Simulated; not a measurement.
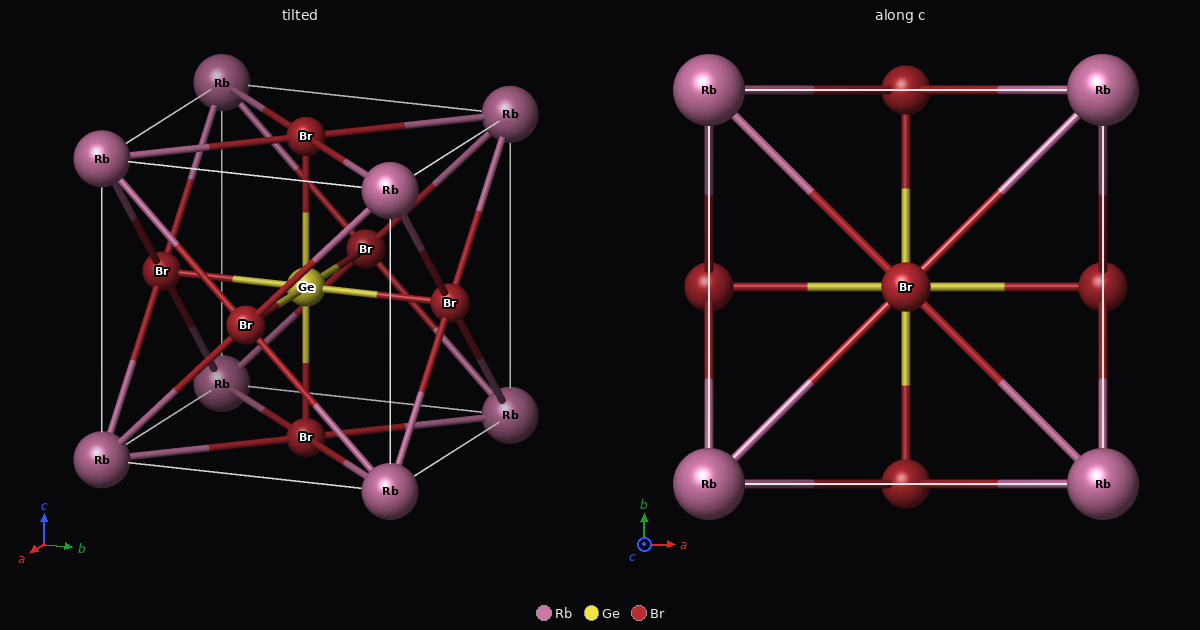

Structure drawing (ball-and-stick), viewed slightly off an axis and along the c axis. One conventional unit cell is framed, with atoms on its boundary repeated.

RbGeBr$_{3}$, cubic perovskite, space group Pm-3m (No. 221), a = 5.601 Å, b = 5.601 Å, c = 5.601 Å, α = 90.00°, β = 90.00°, γ = 90.00°. The structure comes from a structure type filled with these elements by a generator (whether the compound takes this form wasn't checked). The cell was then strained or its atoms displaced on purpose. A calculation with the program used it as input.

This one geometry was computed with an electronic-structure code (DFT, plane waves, PAW) at three levels of theory: PBE, r2SCAN and HSE06. It was relaxed with r2SCAN and then strained.

### How does the band gap change with the level of theory?

PBE: a gap of 0.74 eV, direct; r2SCAN: a gap of 0.87 eV, direct; HSE06: a gap of 1.23 eV, direct.

### Collect the results in a table.

| level | cutoff (eV) | k-mesh of the run's cell | gap (eV) | pressure (GPa) |
| --- | --- | --- | --- | --- |
| PBE | 420 | 6×6×6 | 0.74 | -0.4 |
| r2SCAN | 500 | 6×6×6 | 0.87 | -1.2 |
| HSE06 | 420 | 4×4×4 | 1.23 | -0.7 |

Gaps are taken on the k-mesh, the band path or extra points of each run.

Wall-clock times with 5 atoms in the input: PBE single point, 3.5 s; r2SCAN single point, 8.7 s; HSE06 single point, 90 s. They ran on 2 threads of Arm Neoverse V2. The times give a sense of scale, and aren't a controlled comparison. The hosts were shared, so the times are rough. The program was a development build.
